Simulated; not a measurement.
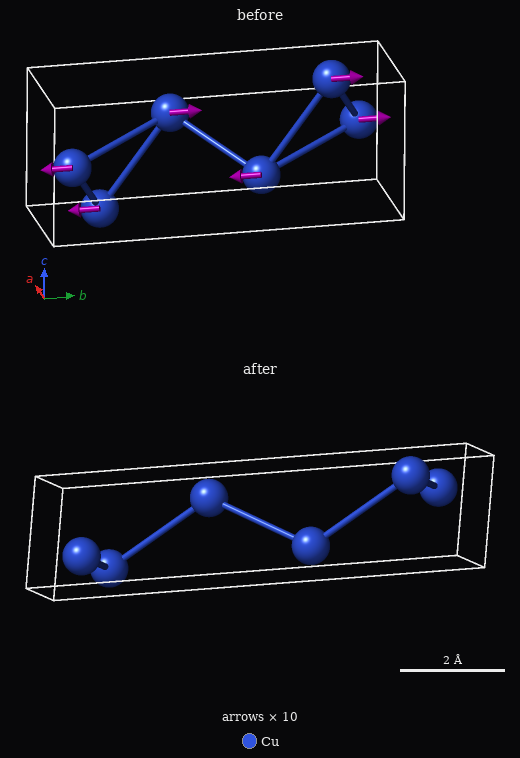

The structure of crystalline Cu (built on the Ga_15 type) (coarse preliminary run) before (top) and after (bottom) a relaxation, at one scale. The purple arrows give the displacements (the part carried along by the change of the cell is left out), magnified 10 times.

The picture is a ball-and-stick view of the conventional cell (2 times the calculation's cell), seen from a free direction. Lengths and directions refer to the drawn axes.

Case: Ga type (C2/c, No. 15).

The calculation used DFT PBE, scalar-relativistic, plane waves, PAW.

Input file:
```yaml
crystal:
  lattice:
    - [1.1885236452, -3.4602967876, 0.0]
    - [1.1885236452, 3.4602967876, 0.0]
    - [-0.1009342749, 0.0, 2.8616779043]
  atoms:
    - { symbol: Cu, position: [0.869, 0.131, 0.25] }
    - { symbol: Cu, position: [0.131, 0.869, 0.75] }
basis:
  ecutwfc: 420
kpoints:
  mp_grid: { grid: [8, 8, 6] }
hamiltonian:
  xc: pbe
scf:
  occupations: { method: gaussian, width: 0.1 }
  lower_state_search: "off"
output:
  forces: true
  stress: true
  eigenvalues: true
relax:
  adjacent_minimum: "off"
  f_tol: 0.04
  max_steps: 70
  cell: { stress_tol: 0.4 }
```

Summarise the run.

Answer. After 18 accepted moves (24 points after the start) the energy has fallen by 220 meV per atom. Largest force component: 0.66 eV/Å at the start, 0.0018 eV/Å at the end. The pressure goes from 14.01 to 0.04 GPa. The line search rejected the trial steps at points 9, 11, 13, 21 of the run, counted from 0. At 2 points the geometry stayed and the basis and grid were re-selected for the new cell (energy shift of 34.8 meV per atom at most each time). The largest moves relative to the cell, 0.063 Å, are those of Cu1 and Cu2. Cu2 goes along +b. The drawn cell changes as follows: a 2.377 → 2.470 Å (+3.9 %), b 6.921 → 8.514 Å (+23.0 %), c 2.863 → 2.701 Å (−5.7 %), β 92.0° → 121.3°; the volume changes by +3.1 %. Near-neighbour distances that change, for instance: Cu1–Cu1 3.656 → 2.544 Å, Cu1–Cu2 2.509 → 3.117 Å, Cu1–Cu2 (another image) 2.310 → 2.500 Å, Cu1–Cu1 (another image) 2.863 → 2.701 Å. The space group stays C2/c (No. 15).

Time and hardware: the PBE cell relaxation behind this (2 atoms in its input) took 84 s on one thread (processor not recorded). The program was a development build.
